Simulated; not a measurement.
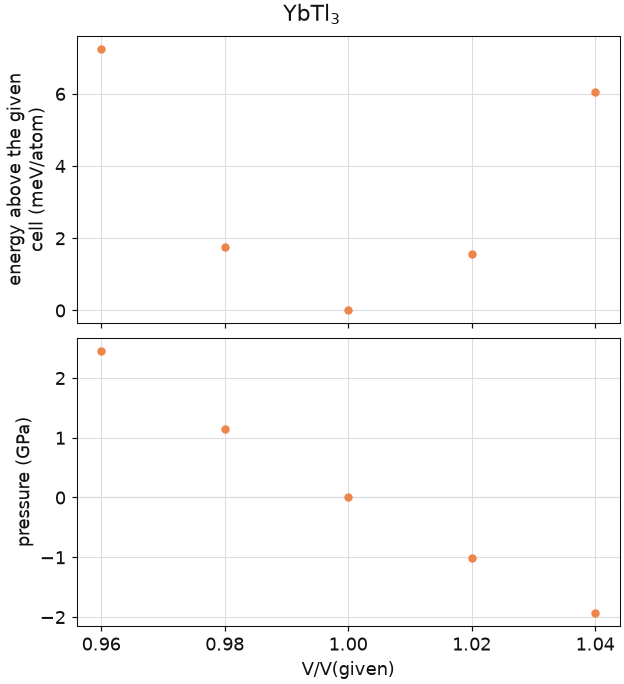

Figure. Energy above the given cell and pressure against V/V(given) for YbTl₃, space group Pm-3m (No. 221) (cell built by us, not taken from a database).

V(given) is 24.59 Å³/atom.

The energy above the given cell is 7.25 meV/atom at V/V(given) 0.96 and 6.06 meV/atom at 1.04; the lowest computed point is at V/V(given) 1.00 (0.00 meV/atom), and no other minimum shows among the points. The pressure falls from 2.45 GPa at V/V(given) 0.96 to −1.93 GPa at 1.04, and changes sign near 1.00. The bulk modulus is 53.9 GPa. The bulk modulus pressure slope is 4.81. The gap on the k mesh is 0 eV.

How it was computed, with an electronic-structure code: plane-wave density functional theory, PAW datasets, Gaussian smearing 0.05 eV: equation of state, the given zero-pressure cell scaled in volume with shape and atoms relaxed (as far as symmetry leaves them free). Level: PBEsol with D3(BJ), no spin polarisation. The state reached is without moments.

```csv
setting,value
exact exchange fraction,0
fraction rule,fixed
exchange screening,0 1/Å
wave cutoff,420 eV
k mesh,6×6×6
```

Cell as given: a = 4.616 Å, b = 4.616 Å, c = 4.616 Å, α = 90.00°, β = 90.00°, γ = 90.00°; 4 atoms.

Keep in mind: no spin-orbit coupling, which matters for these elements.

Input of one of the runs behind the figure:
```
crystal:
  lattice:
    - [4.6159276587, 0.0, 0.0]
    - [0.0, 4.6159276587, 0.0]
    - [0.0, 0.0, 4.6159276587]
  atoms:
    - { symbol: Yb, position: [0.0, 0.0, 0.0] }
    - { symbol: Tl, position: [0.0, 0.5, 0.5] }
    - { symbol: Tl, position: [0.5, 0.5, 0.0] }
    - { symbol: Tl, position: [0.5, 0.0, 0.5] }
basis:
  ecutwfc: 420
  ecutrho_ratio: 4
kpoints:
  mp_grid: { grid: [6, 6, 6] }
hamiltonian:
  xc: pbesol
  dispersion: d3bj
scf:
  occupations: { method: gaussian, width: 0.05 }
output:
  forces: true
  stress: true
  eigenvalues: true
```

Run as:
```bash
dft run input.yaml --threads 4 --pin off --max-ram 6144MiB --backend cpu --events-out ev --progress --plain --runs-dir out
```

Time and hardware: 5 of the runs behind this (inputs of 4 atoms) took 1.2 to 1.5 s of wall time each (median 1.3 s), on 4 threads of Arm Neoverse V2. The hosts were shared with other jobs. The program was a development build.
